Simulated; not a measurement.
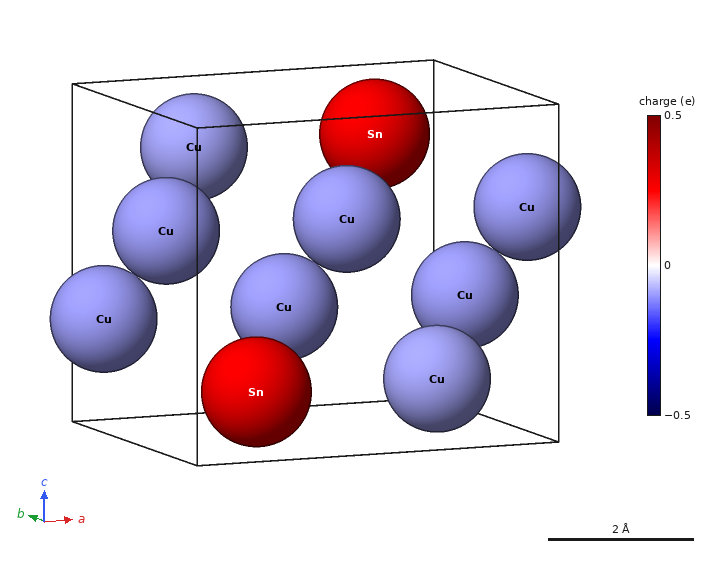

The figure gives a spheres-only picture of the atoms, viewed slightly off an axis. Thin lines show the simulation cell, with boundary atoms drawn in all their periodic places. The atoms of this Cu3Sn cell are coloured by their Bader charge.

Method used: unnamed code, DFT, PAW plane waves, PBE. It ran with cutoff 420 eV, k-points on a 4×5×5 grid, Fermi-Dirac smearing of 0.1 eV, spinor wavefunctions.

What do the colours say about charge transfer?

Answer. Most positive: Sn; most negative: Cu. Charges: about Cu -0.1 e; Sn +0.3 e. Little charge moves, as in a metallic or covalent solid.

The structure is a generated cell, made by putting these elements into a known structure type (the compound may or may not exist in this form); no relaxation was done. It was run through an electronic-structure code as a DFT input.

At this level of theory the cell isn't at rest (compressed, at 5 GPa), so its distances can differ from those at equilibrium, the more so the softer the solid.

Timing: the run behind this (8 atoms in its input) took 1.9 min (wall time) on 4 threads (processor not recorded). The program was a development build.
